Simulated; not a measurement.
Consider Cu.

The calculation's input:

```
crystal:
  lattice:
    - [3.8888244253, 0.0, 0.0]
    - [-1.9444122127, 3.3678207432, 0.0]
    - [0.0, 0.0, 2.3346020352]
  atoms:
    - { symbol: Cu, position: [1.0, 1.0, 0.0] }
    - { symbol: Cu, position: [0.3333333333, 0.6666666667, 0.5] }
    - { symbol: Cu, position: [0.6666666667, 0.3333333333, 0.5] }
hamiltonian:
  xc: lda
  pseudopotentials:
    kind: paw
    paw:
      Cu: "pseudopotentials/Cu.paw"
basis:
  ecutwfc: 420
  fft_grid_basis: typed
kpoints:
  mp_grid: { grid: [10, 10, 15], shift: [0, 0, 0] }
magnetization:
  spin_polarized: false
scf:
  occupations: { method: fermi_dirac, width: 0.1 }
  lower_state_search: "off"
output:
  stress: true
  write_density: true
  write_potential: true
  elf: true
  volumetric_format: npy
```

Below, planes, directions and counts refer to the conventional cell (a = 3.89 Å, b = 3.89 Å, c = 2.33 Å, α = 90.00°, β = 90.00°, γ = 120.00°).

Space group P6/mmm; set up as Cu, omega (AlB2-type); a generated structure, not necessarily the stable one; changed on purpose from its base cell (volume × 0.92); computed pressure about 19 GPa in this cell; computed without spin polarisation.

Computed with an electronic-structure code, DFT, LDA (PW92), plane waves (420 eV) with PAW, scalar-relativistic.

What can the converged valence pseudo-density and electron localisation function tell about the bonding?

Answer. Cu–Cu (2.25 Å): ρ at the midpoint is about 0.47 e/Å³; the ELF is about 0.20 at the midpoint: no localised pair shows between them.

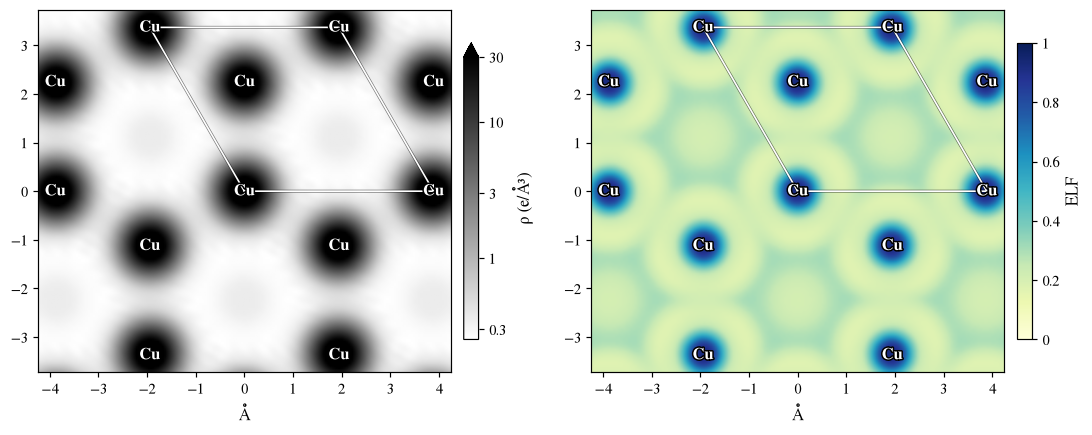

Computed valence pseudo-density and electron localisation function on the (001) plane of the conventional cell, in this order. 

Core electrons are frozen (PAW), and the valence fields are smoothed inside the atomic spheres.

Time and hardware: the run behind this (3 atoms in its input) took 3.3 s of wall time on 2 threads of Arm Neoverse V2. The host was shared with other jobs. The program was a development build.
